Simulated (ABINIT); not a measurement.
# CuF2 (R-3m) in ABINIT: positron lifetime with PBE

Aim: the positron lifetime of CuF2 with PBE.

Everything below comes from runs of ABINIT 10.8.3 (patched build). Logs are shortened: lines on timing, memory, paths and dates and some standing lists are left out, and cuts for length are marked. The log counts tension as positive stress, the text compression.

## Step 1: The structure

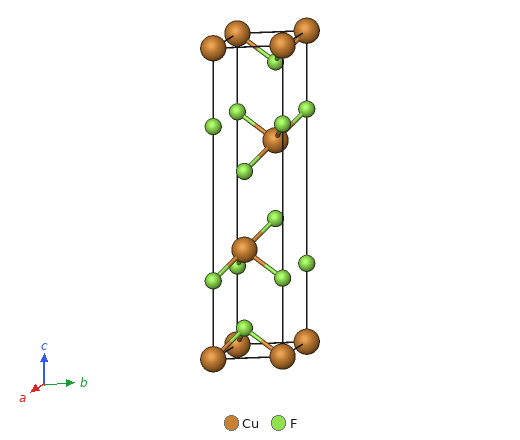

The structure, seen slightly off an axis (copper orange, fluorine green).

The cell was built by a generator and needn't be a form met in nature.

## Step 2: Positron lifetime, PBE

run.abi

```
# Datasets
ndtset 2

# Pseudopotentials
pp_dirpath "./"
pseudos "Cu.GGA_PBE-JTH.xml, F.GGA_PBE-JTH.xml"

# Structure
acell 9.2554459064 9.2554459064 9.2554459023
rprim
     0.3089874383     0.1783939798     0.9341853943
    -0.3089874383     0.1783939798     0.9341853943
     0.0000000000    -0.3567879598     0.9341853947
ntypat 2
znucl 29 9
natom 3
typat 1 2 2
xred
            0.0            0.0            0.0
   0.2520000000   0.2520000000   0.2520000000
   0.7480000000   0.7480000000   0.7480000000

# Plane-wave basis
ecut 22.0
pawecutdg 44.0

# Exchange and correlation
ixc 11

# SCF cycle
nstep 80

# Output
iomode 3
prteig 0
prtebands 0
prtwf 0

# Dataset 1: electrons
kptopt1 1
ngkpt1 7 7 7
nshiftk1 1
shiftk1 0.0 0.0 0.0
nband1 21
occopt1 3
tsmear1 0.05 eV
tolvrs1 1.0e-10
prtden1 1

# Dataset 2: positron in the electrons' density
positron2 1
ixcpositron2 31
getden2 1
kptopt2 0
nkpt2 1
kpt2 0.0 0.0 0.0
nband2 1
occopt2 2
occ2 1.0
posocc2 1.0
toldfe2 1.0e-7
nline2 10
nnsclo2 2
optforces2 0
optstress2 0
prtden2 0
```

Potentials or basis: JTH PAW PBE v2.0.

Command:

```bash
$ abinit run.abi > log 2>&1
```

run.abo:

```text
.Version 10.8.3 of ABINIT
 DATASET    1 : space group R-3 m (#166); Bravais hR (rhombohedral)
================================================================================
 Values of the parameters that define the memory need for DATASET  1.
     intxc =       0    ionmov =       0      iscf =      17    lmnmax =      18
     lnmax =       6     mgfft =      40  mpssoang =       3    mqgrid =    3001
     natom =       3  nloc_mem =       2    nspden =       1   nspinor =       1
    nsppol =       1      nsym =      12    n1xccc =       1    ntypat =       2
    occopt =       3   xclevel =       2
       mpw =        1225          nfft =       64000          nkpt =          44
 PAW method is used; the additional fine FFT grid is defined by:
   mgfftf=        60    nfftf =    216000
================================================================================
================================================================================

 DATASET    2 : space group R-3 m (#166); Bravais hR (rhombohedral)
================================================================================
 Values of the parameters that define the memory need for DATASET  2.
     intxc =       0    ionmov =       0      iscf =      17    lmnmax =      18
     lnmax =       6     mgfft =      40  mpssoang =       3    mqgrid =    3001
     natom =       3  nloc_mem =       2    nspden =       1   nspinor =       1
    nsppol =       1      nsym =      12    n1xccc =       1    ntypat =       2
    occopt =       2   xclevel =       2
       mpw =         601          nfft =       64000          nkpt =           1
 PAW method is used; the additional fine FFT grid is defined by:
   mgfftf=        60    nfftf =    216000
================================================================================
================================================================================

--------------------------------------------------------------------------------
------------- Echo of variables that govern the present computation ------------
--------------------------------------------------------------------------------
 -outvars: echo values of preprocessed input variables --------
            acell      9.2554459064E+00  9.2554459064E+00  9.2554459023E+00 Bohr
              amu      6.35460000E+01  1.89984032E+01
             ecut      2.20000000E+01 Hartree
           getden1          0
           getden2          1
              ixc          11
      ixcpositron1          1
      ixcpositron2         31
           jdtset        1    2
           kptopt1          1
           kptopt2          0
         kptrlatt        7    0    0      0    7    0      0    0    7
          kptrlen1     4.00374311E+01
          kptrlen2     3.00000000E+01
            natom           3
            nband1         21
            nband2          1
           ndtset           2
            ngfft          40      40      40
          ngfftdg          60      60      60
             nkpt1         44
             nkpt2          1
            nline1          4
            nline2         10
           nnsclo1          0
           nnsclo2          2
            nstep          80
             nsym          12
           ntypat           2
           occopt1          3
           occopt2          2
        optforces1          2
        optforces2          0
        optstress1          1
        optstress2          0
        pawecutdg      4.40000000E+01 Hartree
         positron1          0
         positron2          1
           prtden1          1
           prtden2          0
        prtebands           0
           prteig           0
            prtwf           0
            rprim      3.0898743830E-01  1.7839397980E-01  9.3418539430E-01
                      -3.0898743830E-01  1.7839397980E-01  9.3418539430E-01
                       0.0000000000E+00 -3.5678795980E-01  9.3418539470E-01
           shiftk1     0.00000000E+00  0.00000000E+00  0.00000000E+00
           shiftk2     5.00000000E-01  5.00000000E-01  5.00000000E-01
          spgroup         166
           toldfe1     0.00000000E+00 Hartree
           toldfe2     1.00000000E-07 Hartree
           tolvrs1     1.00000000E-10
           tolvrs2     0.00000000E+00
           tsmear1     1.83746611E-03 Hartree
           tsmear2     1.00000000E-02 Hartree
            typat      1  2  2
           useylm           1
           xangst      0.0000000000E+00  0.0000000000E+00  0.0000000000E+00
                       1.2088324714E-17 -5.1775463027E-11  3.4590221897E+00
                       3.8426302005E-17 -1.5368245601E-10  1.0267256341E+01
            xcart      0.0000000000E+00  0.0000000000E+00  0.0000000000E+00
                       2.2843623030E-17 -9.7841445163E-11  6.5366046019E+00
                       7.2615186820E-17 -2.9041775222E-10  1.9402302548E+01
             xred      0.0000000000E+00  0.0000000000E+00  0.0000000000E+00
                       2.5200000000E-01  2.5200000000E-01  2.5200000000E-01
                       7.4800000000E-01  7.4800000000E-01  7.4800000000E-01
            znucl       29.00000    9.00000

================================================================================

 chkinp: Checking input parameters for consistency, jdtset=   1.

 chkinp: Checking input parameters for consistency, jdtset=   2.

[... 259 lines left out ...]
 Compensation charge density is not taken into account in XC energy/potential

- pspini: atom type   2  psp file is ./F.GGA_PBE-JTH.xml
 Pseudopotential format is: paw10
 basis_size (lnmax)=  4 (lmn_size=  8), orbitals=   0   0   1   1
 Spheres core radius: rc_sph= 1.40288605
 Shapefunction is SIN type: shapef(r)=[sin(pi*r/rshp)/(pi*r/rshp)]**2
 Radius for shape functions =  1.20455331
 Compensation charge density is not taken into account in XC energy/potential

--------------------------------------------------------------------------------

================================================================================

--- !BeginCycle
iteration_state: {dtset: 2, }
solver: {iscf: 17, nstep: 80, nline: 10, wfoptalg: 10, }
tolerances: {toldfe: 1.00E-07, }
...

     iter   Etot(hartree)      deltaE(h)  residm     nres2
 ETOT  1  -246.67903503820    -2.467E+02 1.108E+01 1.465E+00
 ETOT  2  -247.07680523017    -3.978E-01 5.419E-03 2.399E+00
 ETOT  3  -247.07700105839    -1.958E-04 4.936E-08 1.598E+00
 ETOT  4  -247.07699868152     2.377E-06 2.202E-12 1.397E-01
 ETOT  5  -247.07700127209    -2.591E-06 4.461E-14 8.571E-03
 ETOT  6  -247.07700127465    -2.562E-09 2.741E-21 1.380E-04
 ETOT  7  -247.07700129256    -1.791E-08 9.110E-19 4.630E-07

 At SCF step    7, etot is converged :
  for the second time, diff in etot=  1.791E-08 < toldfe=  1.000E-07

--- !ResultsGS
iteration_state: {dtset: 2, }
comment   : Summary of ground state results
lattice_vectors:
- [  2.8598165,   1.6511158,   8.6463024, ]
- [ -2.8598165,   1.6511158,   8.6463024, ]
- [  0.0000000,  -3.3022317,   8.6463024, ]
lattice_lengths: [   9.25545,    9.25545,    9.25545, ]
lattice_angles: [ 35.996,  35.996,  35.996, ] # degrees, (23, 13, 12)
lattice_volume:   2.4496125E+02
convergence: {deltae: -1.791E-08, res2:  4.630E-07, residm:  9.110E-19, diffor:  0.000E+00, }
etotal    :  -2.47077001E+02
entropy   :   0.00000000E+00
fermie    :  -3.61030877E-01
cartesian_stress_tensor: null
pressure_GPa: null
xred      :
- [  0.0000E+00,   0.0000E+00,   0.0000E+00, Cu]
- [  2.5200E-01,   2.5200E-01,   2.5200E-01,  F]
- [  7.4800E-01,   7.4800E-01,   7.4800E-01,  F]
cartesian_forces: null
force_length_stats: {min: null, max: null, mean: null, }
...

 Integrated electronic density in atomic spheres:
 ------------------------------------------------
 Atom  Sphere_radius  Integrated_density
    1        2.00090          0.02270017
    2        1.40289          0.01724646
    3        1.40289          0.01724646

--------------------------------------------------------------------------------
 Results for electron-positron annihilation:

 # Zero-positron density limit of Arponen and Pajanne fitted by Sterne & Kaiser
   + GGA corrections
   Ref.: P.A. Sterne and J.H. Kaiser, Phys. Rev. B 43, 13892 (1991)
         B. Barbiellini, M.J. Puska, T. Torsti and R.M. Nieminen, Phys. Rev. B 51, 7341 (1995)
 # Enhancement factor of Sterne & Kaiser
   Ref.: P.A. Sterne and J.H. Kaiser, Phys. Rev. B 43, 13892 (1991)

 Positron lifetime                         (ps)   =  2.30150610E+02
 Positron lifetime with IPM for core elec. (ps)   =  2.30221634E+02
 Annihilation rate                         (ns-1) =  4.34498088E+00
 Annihilation rate with IPM for core elec. (ns-1) =  4.34364044E+00

 Annihilation rate core/valence decomposition:
   Core    contribution to ann.rate          (ns-1) =  4.22706767E-02
   Valence contribution to ann.rate          (ns-1) =  4.30271020E+00
   Core    contribution to ann.rate with IPM (ns-1) =  4.04384109E-02
   Valence contribution to ann.rate with IPM (ns-1) =  4.30320203E+00

 Annihilation rate PAW decomposition:
   Plane-wave contribution to ann.rate          (ns-1) =  4.24491180E+00
   Plane-wave valence contribution to ann.rate  (ns-1) =  4.24374663E+00
   On-site core contribution to ann.rate        (ns-1) =  4.11055063E-02
   On-site valence contribution to ann.rate     (ns-1) =  5.89635717E-02
   Plane-wave contribution to ann.rate with IPM (ns-1) =  4.24458844E+00
   Plane-wave core contrb. to ann.rate with IPM (ns-1) =  5.76441918E-04

      (*) IPM=Independent particle Model

================================================================================

 ----iterations are completed or convergence reached----

 Mean square residual over all n,k,spin=   91.096E-20; max=  91.096E-20
 reduced coordinates (array xred) for    3 atoms
       0.000000000000      0.000000000000      0.000000000000
       0.252000000000      0.252000000000      0.252000000000
       0.748000000000      0.748000000000      0.748000000000
 rms dE/dt=  0.0000E+00; max dE/dt=  0.0000E+00; dE/dt below (all hartree)
    1       0.000000000000      0.000000000000      0.000000000000
    2       0.000000000000      0.000000000000      0.000000000000
    3       0.000000000000      0.000000000000      0.000000000000

 cartesian coordinates (angstrom) at end:
    1      0.00000000000000     0.00000000000000     0.00000000000000
    2      0.00000000000000    -0.00000000005178     3.45902218965625
    3      0.00000000000000    -0.00000000015368    10.26725634072569
 length scales=  9.255445906400  9.255445906400  9.255445902300 bohr
              =  4.897771047090  4.897771047090  4.897771044920 angstroms
 Fermi (or HOMO) energy (hartree) =  -0.36103   Average Vxc (hartree)=  -0.26807
 Eigenvalues (hartree) for nkpt=   1  k points:
 kpt#   1, nband=  1, wtk=  1.00000, kpt=  0.0000  0.0000  0.0000 (reduced coord)
  -0.36103

--- !EnergyTerms
iteration_state     : {dtset: 2, }
comment             : Components of total free energy in Hartree
kinetic             :  7.18898376999767E-02
local_psp           : -2.07837149273795E+00
PAW spherical_terms :  4.92409840774184E-03
positronic          : -2.00155755663022E+00
electronic          : -2.46715971120906E+02
electron_positron_interaction:  1.64029321570416E+00
total_energy        : -2.47077235461832E+02
total_energy_eV     : -6.72331408674110E+03
...

--- !EnergyTermsDC
iteration_state     : {dtset: 2, }
comment             : '"Double-counting" decomposition of free energy'
band_energy         : -3.61030876603056E-01
PAW spherical_terms :  0.00000000000000E+00
electron_positron_dc: -1.64029251075884E+00
positronic          : -2.00132338736191E+00
electronic          : -2.46715971120906E+02
electron_positron_interaction:  1.64029321570416E+00
total_energy_dc     : -2.47077001292563E+02
total_energy_dc_eV  : -6.72330771467069E+03
...

== END DATASET(S) ==============================================================
================================================================================

 -outvars: echo values of variables after computation  --------
            acell      9.2554459064E+00  9.2554459064E+00  9.2554459023E+00 Bohr
           etotal1    -2.4671597112E+02
           etotal2    -2.4707700129E+02
            fcart1    -0.0000000000E+00 -0.0000000000E+00 -0.0000000000E+00
                       1.3831665593E-19 -4.0853279330E-13  1.5811659454E-02
                      -1.3831665593E-19  4.0853279330E-13 -1.5811659454E-02
            fcart2     9.9999999999E+99  9.9999999999E+99  9.9999999999E+99
                       9.9999999999E+99  9.9999999999E+99  9.9999999999E+99
                       9.9999999999E+99  9.9999999999E+99  9.9999999999E+99
            rprim      3.0898743830E-01  1.7839397980E-01  9.3418539430E-01
                      -3.0898743830E-01  1.7839397980E-01  9.3418539430E-01
                       0.0000000000E+00 -3.5678795980E-01  9.3418539470E-01
           strten1    -1.0501416592E-04 -1.0501390761E-04  2.1338642470E-04
                      -2.9784905005E-13  0.0000000000E+00  0.0000000000E+00
           strten2     9.9999999999E+99  9.9999999999E+99  9.9999999999E+99
                       9.9999999999E+99  9.9999999999E+99  9.9999999999E+99
           xangst      0.0000000000E+00  0.0000000000E+00  0.0000000000E+00
                       1.2088324714E-17 -5.1775463027E-11  3.4590221897E+00
                       3.8426302005E-17 -1.5368245601E-10  1.0267256341E+01
             xred      0.0000000000E+00  0.0000000000E+00  0.0000000000E+00
                       2.5200000000E-01  2.5200000000E-01  2.5200000000E-01
                       7.4800000000E-01  7.4800000000E-01  7.4800000000E-01
 Calculation completed.
```

Run time: 1.7 min. Hardware: 1 thread of Arm Neoverse V1, shared host; peak memory 0.17 GiB.

What came out:

| Quantity | Value |
| --- | --- |
| Free energy | -6713.4836 eV |
| Largest force | 0.813 eV/Å |
| Band gap on the k mesh | none (metal or under the smearing width) |
| Positron lifetime, core in the independent-particle model | 230 ps |
| Positron lifetime | 230 ps |

Forces in eV/Å, atoms in the order of the input:
```
Cu   0.000  0.000  0.000
F    0.000  0.000  0.813
F    0.000  0.000 -0.813
```

Caveat: the cutoff is too short for stress, so the log's stress isn't used; the PAW basis is incomplete for the positron; an odd number of electrons without spin polarisation forces a metal; a magnetic or distorted state may lie lower; the run has no spin polarisation, though such a crystal can be magnetic; semilocal functionals often make such compounds metallic where correlation or magnetic order opens a gap, which also shifts bond lengths.
